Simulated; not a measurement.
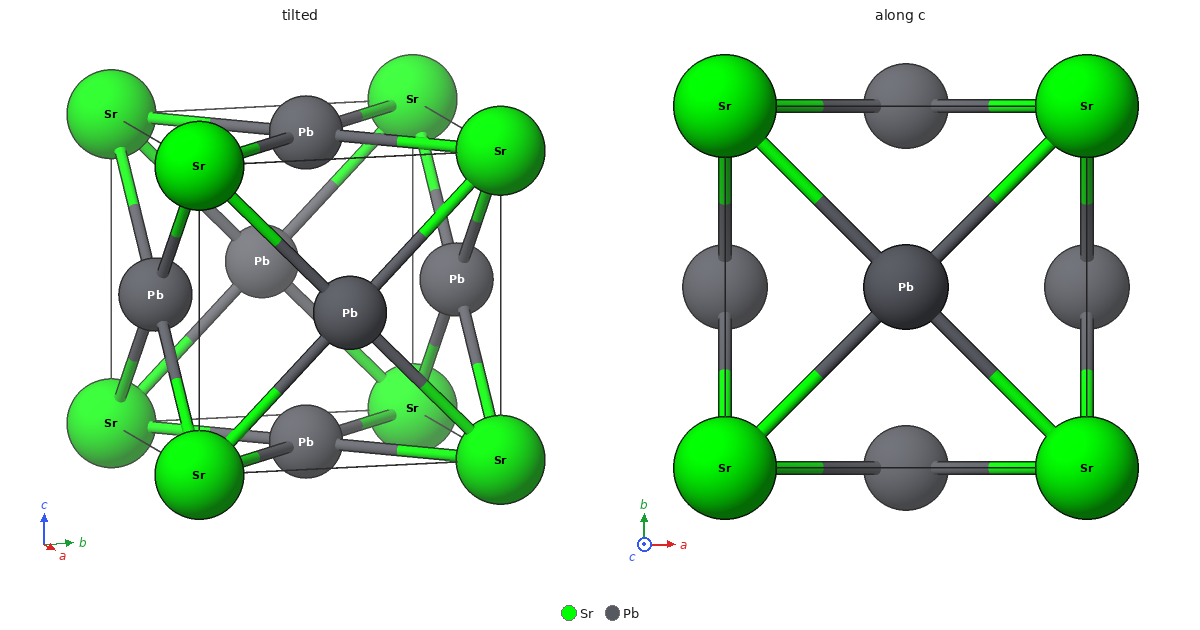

This ball-and-stick model is shown slightly off an axis and along the c axis. The box is the conventional unit cell; atoms on or close to its faces, edges and corners are drawn wherever they repeat.

SrPb$_{3}$, Cu₃Au (L1₂) type, space group Pm-3m (No. 221), a = 5.055 Å, b = 5.055 Å, c = 5.055 Å, α = 90.00°, β = 90.00°, γ = 90.00°. The structure was taken from a structure type filled with these elements by a generator (whether the compound takes this form wasn't checked). Earlier steps of the study, as a rule a relaxation of our own, may have changed the cell and positions, so they can lie some per cent off the listed ones. The program was used for an electronic-structure calculation on it.

This one geometry was computed with an electronic-structure code (DFT, plane waves, PAW) at five levels of theory: r2SCAN, PBEsol, LDA, PBE and PBE with spin-orbit coupling.

> Which level gives the highest pressure at this volume, and what does that say about its equilibrium volume?

Highest: PBE (0.0 GPa) and PBE with spin-orbit coupling (0.1 GPa), which points to the largest equilibrium volume. Lowest, with the smallest volume: LDA (-3.8 GPa). Levels within 0.5 GPa of each other can't be told apart.

> How does the band gap change with the level of theory?

All levels give a metal.

> Collect the results in a table.

| level | cutoff (eV) | k-mesh of the run's cell | gap (eV) | pressure (GPa) |
| --- | --- | --- | --- | --- |
| r2SCAN | 500 | 8×8×8 | metal | -1.0 |
| PBEsol | 420 | 8×8×8 | metal | -2.3 |
| LDA | 420 | 8×8×8 | metal | -3.8 |
| PBE | 420 | 8×8×8 | metal | 0.0 |
| PBE with spin-orbit coupling | 420 | 8×8×8 | metal | 0.1 |

Gaps are taken on the k-mesh or band path of each run.

Wall-clock times with 4 atoms in the input: PBE single point, 2 s; LDA single point, 2.4 s; PBEsol single point, 2.5 s; r2SCAN single point, 6 s; PBE single point with spin-orbit coupling, 20 s. They ran on 2 threads of Intel Xeon 6975P-C (Granite Rapids). Launch command: `dft run input.yaml --threads 2 --pin off --max-ram 2662MiB --backend cpu --events-out ev --progress --plain --runs-dir out`. This isn't a like-for-like benchmark. The hosts were shared, so the times are rough. The program was a development build.
